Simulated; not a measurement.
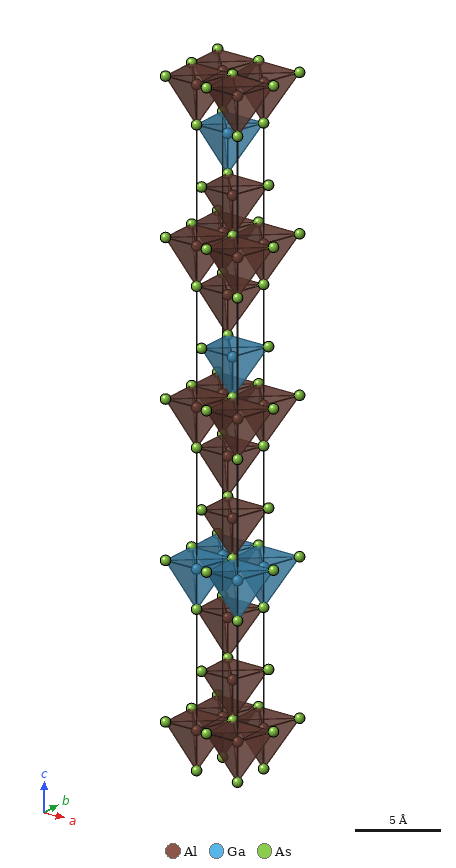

The figure gives a polyhedral picture of the atoms, viewed slightly off an axis. The parallelepiped is the conventional unit cell. Some neighbours outside the box are added.

Al₃GaAs₄, space group R3m (No. 160), a = 4.015 Å, b = 4.015 Å, c = 39.295 Å, α = 90.00°, β = 90.00°, γ = 120.00°. The model was built from a structure type filled with these elements by a generator (whether the compound takes this form wasn't checked). Earlier steps of the study, as a rule a relaxation of our own, may have changed the cell and positions, so they can lie some per cent off the listed ones. An electronic-structure calculation with the program was run on it.

This one geometry was computed with an electronic-structure code (DFT, plane waves, PAW) at five levels of theory: PBE, PBE with spin-orbit coupling, PBE0, HSE06 and r2SCAN. It was relaxed beforehand with r2SCAN.

Which level gives the highest pressure at this volume, and what does that say about its equilibrium volume?

Highest: PBE (2.1 GPa) and PBE with spin-orbit coupling (2.1 GPa), which points to the largest equilibrium volume. Lowest, with the smallest volume: PBE0 (0.3 GPa), HSE06 (0.4 GPa) and r2SCAN (0.0 GPa). Levels within 0.5 GPa of each other can't be told apart.

How does the band gap change with the level of theory?

PBE with spin-orbit coupling: a gap of 1.13 eV, direct; PBE: a gap of 1.23 eV, direct; r2SCAN: a gap of 1.70 eV, direct; HSE06: a gap of 2.04 eV, indirect; PBE0: a gap of 2.69 eV, indirect.

Collect the results in a table.

| level | cutoff (eV) | k-mesh of the run's cell | gap (eV) | pressure (GPa) |
| --- | --- | --- | --- | --- |
| PBE | 420 | 8×8×8 | 1.23 | 2.1 |
| PBE with spin-orbit coupling | 420 | 8×8×8 | 1.13 | 2.1 |
| PBE0 | 420 | 4×4×4 | 2.69 | 0.3 |
| HSE06 | 420 | 4×4×4 | 2.04 | 0.4 |
| r2SCAN | 500 | 8×8×8 | 1.70 | 0.0 |

Gaps are taken on the k-mesh, the band path or extra points of each run.

Cost: 5 timed runs behind this (inputs of 8 atoms) needed 23 s to 4.4 min of wall time each (median 2.7 min), on 4 threads of Arm Neoverse V2. For example: PBE band structure, 23 s; r2SCAN single point, 47 s; PBE0 single point, 4.2 min; HSE06 single point, 4.4 min. Launch command: `dft run input.yaml --threads 4 --pin off --max-ram 6451MiB --backend cpu --events-out ev --progress --plain --runs-dir out`. Each time covers all that its run computed. The hosts were shared with other jobs. The program was a development build.
